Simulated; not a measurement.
The structure in question:

```cif
data_structure
_symmetry_space_group_name_H-M 'I m m a'
_symmetry_Int_Tables_number 74
_cell_length_a 4.5020
_cell_length_b 4.7370
_cell_length_c 2.5500
_cell_angle_alpha 90.000
_cell_angle_beta 90.000
_cell_angle_gamma 90.000
_cell_volume 54.38
loop_
_atom_site_label
_atom_site_type_symbol
_atom_site_symmetry_multiplicity
_atom_site_Wyckoff_symbol
_atom_site_fract_x
_atom_site_fract_y
_atom_site_fract_z
_atom_site_occupancy
Si1 Si 4 e 0.50000 0.75000 0.55700 1
```

> Characterise the structure given above.

The element is silicon. Space group Imma (No. 74), lattice body-centred orthorhombic. The cell holds four atoms.

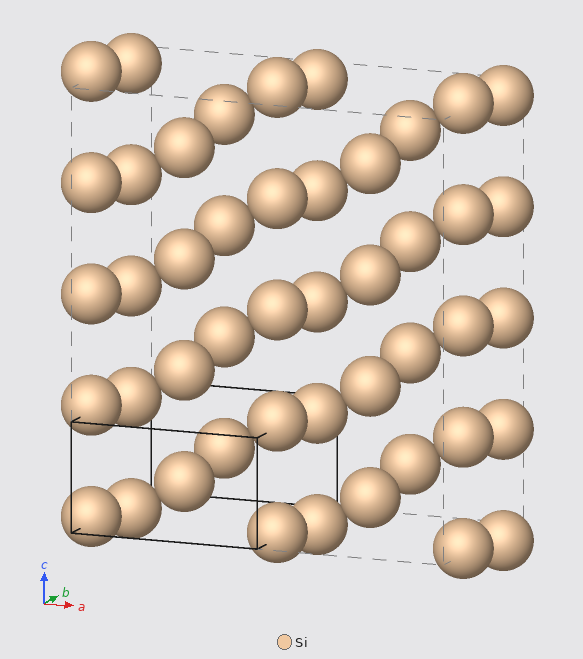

Spheres-only representation of a periodic structure, projected slightly off an axis. The solid frame is a single conventional unit cell within a 2×1×4 block.

Provenance: a structure as deposited in the Crystallography Open Database. Earlier steps of the study may have refined or changed the cell and positions. A calculation with the program used it as input.

Time and hardware: the run behind this (24 atoms in its input) needed 4.3 min (wall time) on one thread of Intel Xeon Platinum 8488C (Sapphire Rapids). Command: `dft run input.yaml --threads 1 --pin off --max-ram 2560MiB --backend cpu --events-out ev --progress --plain --runs-dir out`. The host was shared with other jobs. The program was a development build.
